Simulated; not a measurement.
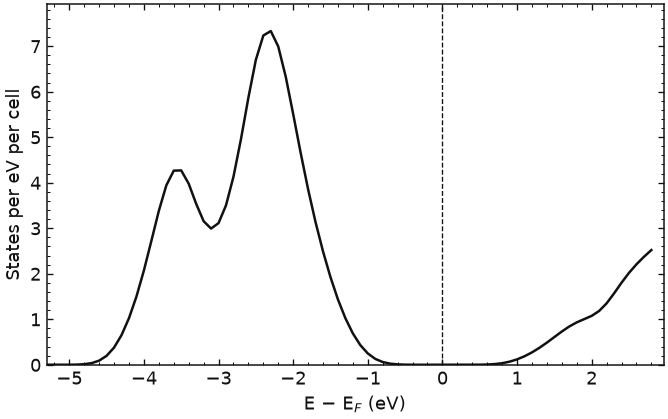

Density of states. Energies are counted from the Fermi level. The DOS curve is built from the levels of the k mesh with Gaussians 0.55 eV wide, which also blur the band edges; ripples of that width can come from the mesh.

This input was run:

```
crystal:
  lattice:
    - [2.0556613863, 1.1868366547, 6.7200633838]
    - [-2.0556613863, 1.1868366547, 6.7200633838]
    - [0.0, -2.3736733094, 6.7200633838]
  atoms:
    - { symbol: S, position: [1.0, 0.0, 0.0] }
    - { symbol: Se, position: [0.5, 0.5, 0.5] }
    - { symbol: Ca, position: [0.2528971538, 0.2528971538, 0.2528971538] }
    - { symbol: Ca, position: [0.7471028462, 0.7471028462, 0.7471028462] }
kpoints:
  mp_grid: { grid: [8, 8, 8] }
  band_path:
    path:
      - [[0.0, 0.0, 0.0], [0.5, 0.5, 0.5], [0.812539052557, 0.187460947443, 0.5]]
      - [[0.5, -0.187460947443, 0.187460947443], [0.5, 0.0, 0.0], [0.0, 0.0, 0.0], [0.343730473722, -0.343730473722, 0.0]]
      - [[0.656269526278, 0.0, 0.343730473722], [0.5, 0.0, 0.5], [0.0, 0.0, 0.0]]
    npoints: 10
hamiltonian:
  xc: pbe
scf:
  occupations: { method: fermi_dirac, width: 0.02 }
  n_extra_bands: 5
output:
  forces: true
  stress: true
  eigenvalues: true
```

System: Ca2SeS (ordered alloy on rocksalt lattice), space group R-3m, 4 atoms in the primitive cell, relaxed with r2SCAN.

Level of theory: PBE, built-in PAW set, no spin polarisation, no spin-orbit coupling, 8×8×8 k mesh, 420 eV cutoff.

Is there a gap at the Fermi level, and how wide?

There is a gap; over the k points computed it is 2.11 eV (indirect; the smallest direct gap on the k mesh is 2.93 eV).

Where is the tallest peak of the filled states in the window?

Within the window shown, the tallest peak of the filled states lies 1.2 eV under the valence-band top, at about 7.3 states per eV and cell.

Spin-orbit coupling is left out, which matters for Se. LDA, GGA and most meta-GGA functionals understate gaps. The cell was built by a generator and needn't be a form met in nature.

Run time: the PBE band structure behind this (4 atoms in its input) took 11 s on 2 threads (processor not recorded). The program was a development build.
